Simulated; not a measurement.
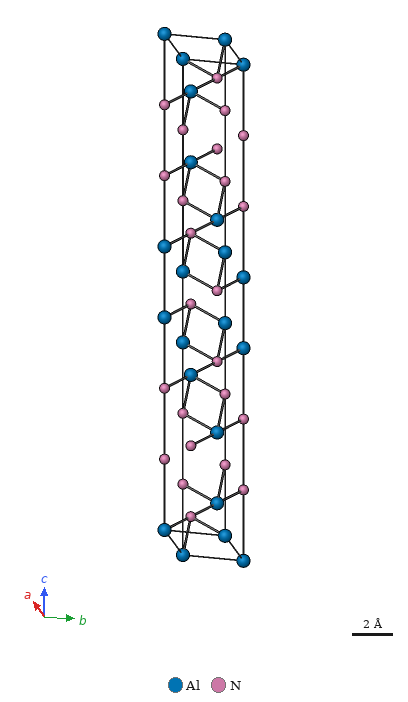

Figure 1. The input geometry of run 1 (ball-and-stick view of the cell 3 times as large as that of the calculation, set on its symmetry axes, seen at an oblique angle).

## What a change does: single-point calculation on Al₃N₄

System: Al₃N₄ (7 atoms in the cell).
Method of run 1: DFT PBE, scalar-relativistic, plane waves, PAW, spin-polarised.

The structure was made by swapping elements on the sites of another compound; it need not be a known phase. Text and figures count atoms from 1; the logs count them from 0 in places.

Input, run 1:
```yaml
crystal:
  lattice:
    - [1.5587658482, 0.8999538821, 9.1621087903]
    - [-1.5587658482, 0.8999538821, 9.1621087903]
    - [0.0, -1.7999077641, 9.1621087903]
  atoms:
    - { symbol: Al, position: [0.0, 0.0, 0.0] }
    - { symbol: Al, position: [0.5714, 0.5714, 0.5714] }
    - { symbol: Al, position: [0.4286, 0.4286, 0.4286] }
    - { symbol: "N", position: [0.8571, 0.8571, 0.8571], spin: 1.0 }
    - { symbol: "N", position: [0.1429, 0.1429, 0.1429], spin: 1.0 }
    - { symbol: "N", position: [0.7143, 0.7143, 0.7143], spin: 1.0 }
    - { symbol: "N", position: [0.2857, 0.2857, 0.2857], spin: 1.0 }
basis:
  ecutwfc: 420
kpoints:
  mp_grid: { grid: [6, 6, 6] }
hamiltonian:
  xc: pbe
scf:
  occupations: { method: gaussian, width: 0.1 }
  lower_state_search: "off"
output:
  forces: true
  stress: true
  eigenvalues: true
  populations: true
magnetization:
  spin_polarized: true
```

Command:
```bash
dft run input.yaml --threads 1 --pin off --max-ram 2560MiB --backend cpu --events-out ev --progress --plain --runs-dir out
```

Hardware: 1 thread of Arm Neoverse V2, 128 GiB of memory available, shared host.

Output, shortened to warnings, some set-up lines, iterations and results (run 1):
```
WARN: the starting moments were not kept: the SCF closed with an absolute magnetisation of 2.7e-6 μB, where they sum to 4 μB in size (4 sites). That is at most 0.1 of that sum. Measured as dr2_m measures the in/out step, that magnetisation stands 3.6e-12 eV from none, at or under the dr2_threshold of 1.0e-7 eV: it is no larger than a step whose dr2_m would equal this threshold. The system may …
Basis set: ecut = 420 eV, 1501 PW (Γ), FFT grids on a1−a3, a2−a3, a3, exchange–correlation on 48×48×128 points (8 copies of the dense FFT grid, shifted against one another)
Symmetry: 12 space group operations
k-points: 32 of 216
Initial density: superposition of atomic densities (chi_scale 0.1, normalization cell, long waves 2 % of neutral atoms (reshape's long-wave potential 1.02 eV rms, cloud 1.92 Å wide))
[...]
SCF iter   1: F=—  HF=-3149.241393 eV  |F-HF|=—  |Δ(HF+E_count)|=         —  Δρ=7.59e-2 (↑3.26e-2 ↓7.59e-2)  dr2=1.41e1  dr2_m=8.86e-1  M=1.445 μB ∫|m|=1.734 μB  β_m=0.30  …
SCF iter   2: F=—  HF=-3147.809010 eV  |F-HF|=—  |Δ(HF+E_count)|=    1.43e0  Δρ=4.43e-2 (↑2.22e-2 ↓4.43e-2)  dr2=5.19e0  dr2_m=4.63e-1  M=1.437 μB ∫|m|=1.668 μB  β_m=0.30  …
SCF iter   3: F=—  HF=-3147.079461 eV  |F-HF|=—  |Δ(HF+E_count)|=   7.30e-1  Δρ=2.87e-2 (↑2.87e-2 ↓1.85e-2)  dr2=1.02e0  dr2_m=2.00e-1  M=1.626 μB ∫|m|=1.788 μB  β_m=0.30  …
SCF iter   4: F=—  HF=-3147.056034 eV  |F-HF|=—  |Δ(HF+E_count)|=   2.34e-2  Δρ=1.75e-2 (↑1.75e-2 ↓1.64e-2)  dr2=4.80e-1  dr2_m=1.50e-1  M=1.411 μB ∫|m|=1.547 μB  β_m=0.30  …
SCF iter   5: F=—  HF=-3147.022888 eV  |F-HF|=—  |Δ(HF+E_count)|=   3.31e-2  Δρ=1.21e-2 (↑1.21e-2 ↓9.33e-3)  dr2=2.50e-2  dr2_m=7.46e-2  M=1.438 μB ∫|m|=1.537 μB  β_m=0.30  …
[... 25 lines ...]
SCF iter  31: F=-3147.122275 eV  HF=-3147.122275 eV  |F-HF|=8.99e-9  |Δ(HF+E_count)|=   5.07e-8  Δρ=3.55e-6 (↑3.55e-6 ↓7.26e-7)  dr2=1.25e-8  dr2_m=2.02e-9  M=0.000 μB …
SCF iter  32: F=-3147.122275 eV  HF=-3147.122275 eV  |F-HF|=1.27e-11  |Δ(HF+E_count)|=   1.48e-9  Δρ=1.10e-6 (↑1.02e-6 ↓1.10e-6)  dr2=6.56e-10  dr2_m=7.11e-10  M=0.000 μB …
SCF iter  33: F=-3147.122275 eV  HF=-3147.122275 eV  |F-HF|=1.55e-11  |Δ(HF+E_count)|=  7.40e-10  Δρ=5.30e-7 (↑5.30e-7 ↓3.83e-7)  dr2=1.35e-10  dr2_m=1.22e-10  M=0.000 μB …
SCF iter  34: F=-3147.122275 eV  HF=-3147.122275 eV  |F-HF|=5.09e-11  |Δ(HF+E_count)|=  1.54e-10  Δρ=1.30e-7 (↑1.02e-7 ↓1.30e-7)  dr2=6.03e-11  dr2_m=5.25e-12  M=0.000 μB …
SCF 1 converged in 34 iterations: F = -3147.122275 eV  dr2 = 6.03e-11
SCF converged after 34 iterations
Magnetization: 0.0000 μB (14.5000 up, 14.5000 down)
Absolute magnetization: 0.0000 μB (∫|ρ↑−ρ↓|, with the PAW one-centre terms)
Spin contamination: 0.0000 ħ² per cell (⟨S²⟩ above its minimum at these occupations)
Per-site moments (μB) at R_I (Å): [(1.8774561567771406e-8, 0.9181108147123537), (3.6418977461639785e-8, 0.9181108147123537), (3.641897745712236e-8, 0.9181108147123533), (3.045297322922792e-7, 0.9174443168998792), (3.0452973224611916e-7, 0.9174443168998792), (2.949781695406041e-8, …
Free energy (F): -3147.122275 eV
Harris-Foulkes:  -3147.122275 eV  (|F-HF|=5.09e-11)
Internal energy: -3147.111422 eV  (E = F + TS)
E sigma→0 (E₀):  -3147.116849 eV
Entropy (-TS):   -0.010853 eV (-1.550 meV/atom)
Fermi energy:    7.596763 eV
--- Per-component energies (eV) ---
  E_band       = 40.112468
  E_kinetic    = 565.959578
  E_local      = -788.100067  (includes V_loc(G=0)·N_el)
  E_nonlocal   = 208.143967
  E_hartree    = 259.533460
  E_xc         = -353.289850
  E_vxc        = -384.420765  (∫ρ·V_xc dr)
  E_paw        = -1904.816370  (= ΣΔE_a)
  E_vpaw       = -80.537476  (= ΣTr[D̂ρ^β])
  E_aug_tail   = 0.000341  (compensation charges beyond the density's cutoff)
  E_ewald      = -1134.542482
  E_smearing   = -0.010853  (= −TS)
  E_closure    = 0.000000  (closes the sum)
  Σ components = -3147.122275   (vs F -3147.122275, Δ=0.00e0)
--- Forces (eV/Å), atoms counted from 1 ---
  atom   1  Al    -0.00000000    -0.00000000     0.00000000
  atom   2  Al     0.00000000    -0.00000000    -0.21132384
  atom   3  Al     0.00000000     0.00000000     0.21132384
  atom   4  N      0.00000000     0.00000000     2.08223585
  atom   5  N      0.00000000    -0.00000000    -2.08223585
  atom   6  N      0.00000000    -0.00000000    -0.22777654
  atom   7  N      0.00000000     0.00000000     0.22777654
  max |Σ_I F_I| component: 3.33e-16 eV/Å
--- Stress (GPa, compression-positive) ---
      -28.090517       0.000000       0.000000
        0.000000     -28.090517      -0.000000
        0.000000      -0.000000     -38.174773
  P = ⅓ Tr σ = -31.4519 GPa (-314.519 kbar)
--- Löwdin populations: 7 sites ---
  site symbol       q [e]    m [muB]
     0     Al      2.0374     0.0000
     1     Al      2.0779     0.0000
     2     Al      2.0779     0.0000
     3      N      5.4076     0.0000
     4      N      5.4076     0.0000
     5      N      5.8905     0.0000
     6      N      5.8905     0.0000
  spilling = 0.007262 (of n_electrons = 29.000000)
```

For run 2 the input was changed thus:
```diff
-    - { symbol: "N", position: [0.8571, 0.8571, 0.8571], spin: 1.0 }
-    - { symbol: "N", position: [0.1429, 0.1429, 0.1429], spin: 1.0 }
-    - { symbol: "N", position: [0.7143, 0.7143, 0.7143], spin: 1.0 }
-    - { symbol: "N", position: [0.2857, 0.2857, 0.2857], spin: 1.0 }
+    - { symbol: "N", position: [0.8571, 0.8571, 0.8571] }
+    - { symbol: "N", position: [0.1429, 0.1429, 0.1429] }
+    - { symbol: "N", position: [0.7143, 0.7143, 0.7143] }
+    - { symbol: "N", position: [0.2857, 0.2857, 0.2857] }
-  populations: true
-magnetization:
-  spin_polarized: true
```

How does run 2 compare with run 1?

The energy is the same within 0.01 meV per atom. The SCF takes 7 iterations against 34. On the same kind of shared host run 2 took about 0.13 times as long. The two runs start from different initial densities, which also moves the count.

Output, shortened to warnings, some set-up lines, iterations and results (run 2):
```
Basis set: ecut = 420 eV, 1501 PW (Γ), FFT grids on a1−a3, a2−a3, a3, exchange–correlation on 48×48×128 points (8 copies of the dense FFT grid, shifted against one another)
Symmetry: 12 space group operations
k-points: 32 of 216
Initial density: superposition of atomic densities (neutral atoms: chi_scale 0, normalization atom), corrected by the library's trained network
[...]
SCF iter   1: F=—  HF=-3147.125893 eV  |F-HF|=—  |Δ(HF+E_count)|=         —  Δρ=4.31e-3  dr2=2.88e-2  ethr=1.77e-3  ⟨swp⟩=6.2  Hψ=3767  notcnv=0  defer=16
SCF iter   2: F=—  HF=-3147.125584 eV  |F-HF|=—  |Δ(HF+E_count)|=   3.09e-4  Δρ=2.87e-3  dr2=2.36e-2  ethr=9.92e-5  ⟨swp⟩=1.0  Hψ=960  notcnv=0  defer=19
SCF iter   3: F=—  HF=-3147.122287 eV  |F-HF|=—  |Δ(HF+E_count)|=   3.30e-3  Δρ=6.42e-4  dr2=3.09e-4  ethr=8.14e-5  ⟨swp⟩=1.4  Hψ=680  notcnv=0  defer=19
SCF iter   4: F=—  HF=-3147.122274 eV  |F-HF|=—  |Δ(HF+E_count)|=   1.34e-5  Δρ=2.44e-4  dr2=6.81e-5  ethr=1.07e-6  ⟨swp⟩=2.0  Hψ=1016  notcnv=0  defer=19
SCF iter   5: F=—  HF=-3147.122276 eV  |F-HF|=—  |Δ(HF+E_count)|=   2.38e-6  Δρ=6.60e-5  dr2=4.64e-6  ethr=2.35e-7  ⟨swp⟩=2.2  Hψ=981  notcnv=0  defer=19
SCF iter   6: F=—  HF=-3147.122275 eV  |F-HF|=—  |Δ(HF+E_count)|=   6.58e-7  Δρ=1.68e-5  dr2=1.74e-7  ethr=1.60e-8  ⟨swp⟩=2.1  Hψ=942  notcnv=0  defer=20
SCF iter   7: F=-3147.122275 eV  HF=-3147.122275 eV  |F-HF|=1.83e-9  |Δ(HF+E_count)|=   4.94e-8  Δρ=5.36e-6  dr2=1.65e-8  ethr=3.45e-10  ⟨swp⟩=9.3  Hψ=3304  notcnv=0
SCF 1 converged in 7 iterations: F = -3147.122275 eV  dr2 = 1.65e-8
SCF converged after 7 iterations
Free energy (F): -3147.122275 eV
Harris-Foulkes:  -3147.122275 eV  (|F-HF|=1.83e-9)
Internal energy: -3147.111422 eV  (E = F + TS)
E sigma→0 (E₀):  -3147.116849 eV
Entropy (-TS):   -0.010853 eV (-1.550 meV/atom)
Fermi energy:    7.596751 eV
--- Per-component energies (eV) ---
  E_band       = 40.111947
  E_kinetic    = 565.960381
  E_local      = -788.102002  (includes V_loc(G=0)·N_el)
  E_nonlocal   = 208.144253
  E_hartree    = 259.534574
  E_xc         = -353.289984
  E_vxc        = -384.420939  (∫ρ·V_xc dr)
  E_paw        = -1904.816503  (= ΣΔE_a)
  E_vpaw       = -80.537605  (= ΣTr[D̂ρ^β])
  E_aug_tail   = 0.000341  (compensation charges beyond the density's cutoff)
  E_ewald      = -1134.542482
  E_smearing   = -0.010853  (= −TS)
  E_closure    = 0.000000  (closes the sum)
  Σ components = -3147.122275   (vs F -3147.122275, Δ=0.00e0)
--- Forces (eV/Å), atoms counted from 1 ---
  atom   1  Al    -0.00000000     0.00000000     0.00000000
  atom   2  Al     0.00000000    -0.00000000    -0.21135564
  atom   3  Al     0.00000000     0.00000000     0.21135564
  atom   4  N      0.00000000     0.00000000     2.08222286
  atom   5  N     -0.00000000    -0.00000000    -2.08222286
  atom   6  N      0.00000000    -0.00000000    -0.22784116
  atom   7  N      0.00000000     0.00000000     0.22784116
  max |Σ_I F_I| component: 5.55e-17 eV/Å
--- Stress (GPa, compression-positive) ---
      -28.090537       0.000000      -0.000000
        0.000000     -28.090537      -0.000000
        0.000000      -0.000000     -38.174961
  P = ⅓ Tr σ = -31.4520 GPa (-314.520 kbar)
```

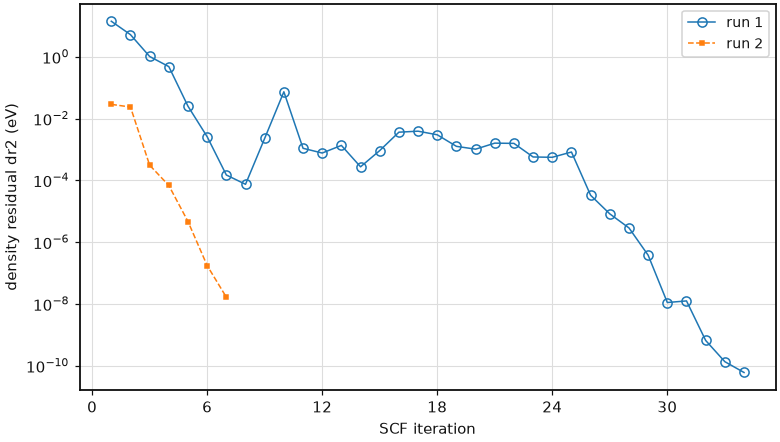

Figure 2. Convergence of the two runs: density residual dr2 against the SCF iteration. Run 1 takes 34 iterations in all, and run 2 takes 7.

The two runs side by side:

| quantity | run 1 | run 2 |
| --- | --- | --- |
| outcome | converged | converged |
| free energy per atom (eV) | −449.5889 | −449.5889 |
| energy per atom, smearing taken to zero (eV) | −449.5881 | −449.5881 |
| gap on the mesh (eV) | 0.00 | 0.00 |
| net moment of the cell (μB) | 0.00 | – |
| absolute moment of the cell (μB) | 0.00 | – |
| pressure (GPa) | −31.45 | −31.45 |
| largest force (eV/Å) | 2.082 | 2.082 |
| SCF iterations | 34 | 7 |
| irreducible k-points | 32 | 32 |
| plane waves at Γ | 1501 | 1501 |
| wall time (shared host) | 22 s | 3 s |

For both runs: The cell is under a tension of 31 GPa at this level, so it is not at its volume of zero pressure. For run 1: Warnings: starting moments were lost or changed. For run 2: The cell holds an odd number of electrons but the run has no spin polarisation.
